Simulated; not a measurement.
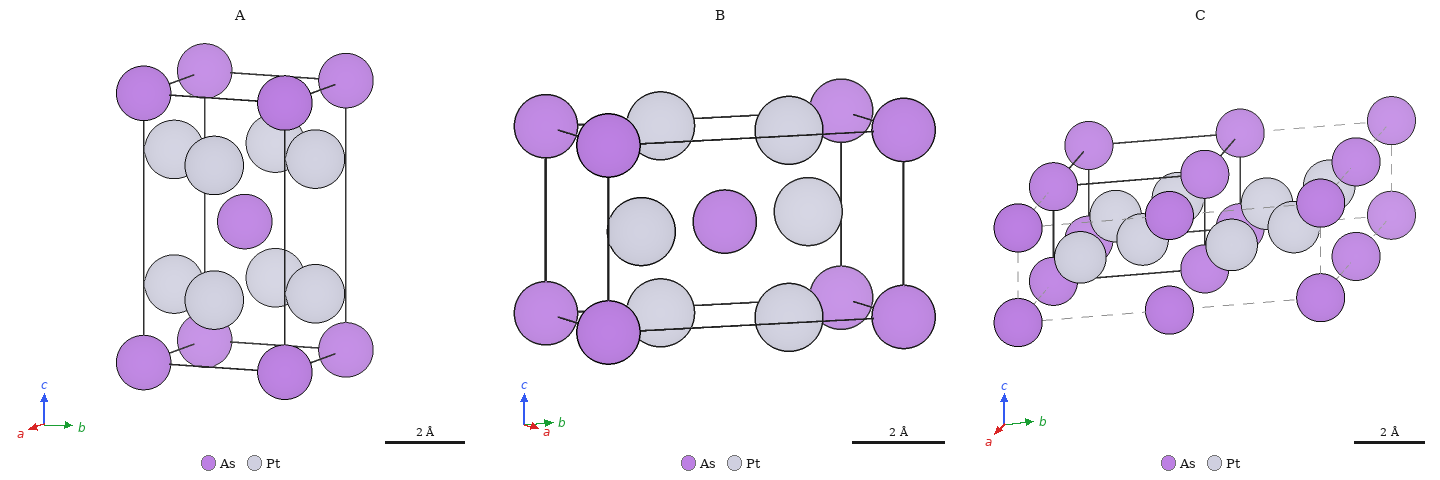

Three structures of AsPt$_{2}$, each relaxed to rest (conventional cells in solid outline, small ones repeated, each panel with its own scale). Method: DFT PBE, scalar-relativistic, plane waves, PAW, without spin polarisation.

> Give the type and space group of each panel.

A: 6 atoms a cell on a body-centred tetragonal lattice, I4/mmm; B: 6 atoms a cell on a primitive orthorhombic lattice, Pnnm; C: AlB₂ type, P6/mmm.

> Rank them by energy, lowest first.

A, then B (+69 meV/atom) and C (+448 meV/atom), energies at zero smearing.

> Collect the results in a table.

| panel | structure | E − E(lowest) (meV/atom) | volume (Å³/atom) | gap (eV) |
| --- | --- | --- | --- | --- |
| A | I4/mmm | 0 | 17.8 | metal |
| B | Pnnm | 69 | 17.1 | metal |
| C | P6/mmm | 448 | 17.0 | metal |

Some of these may be structure types tried for this composition rather than known phases, and the most stable form need not be among them. Gaps are taken on the k-mesh, the band path or extra points of each run.

Timing: 3 timed runs behind this (PBE cell relaxation; inputs of 3 to 6 atoms) took 34 s to 3.8 min of wall time each, on one thread of Intel Xeon 6975P-C (Granite Rapids) or Intel Xeon Platinum 8488C (Sapphire Rapids). The hosts were shared, and the program was a development build.
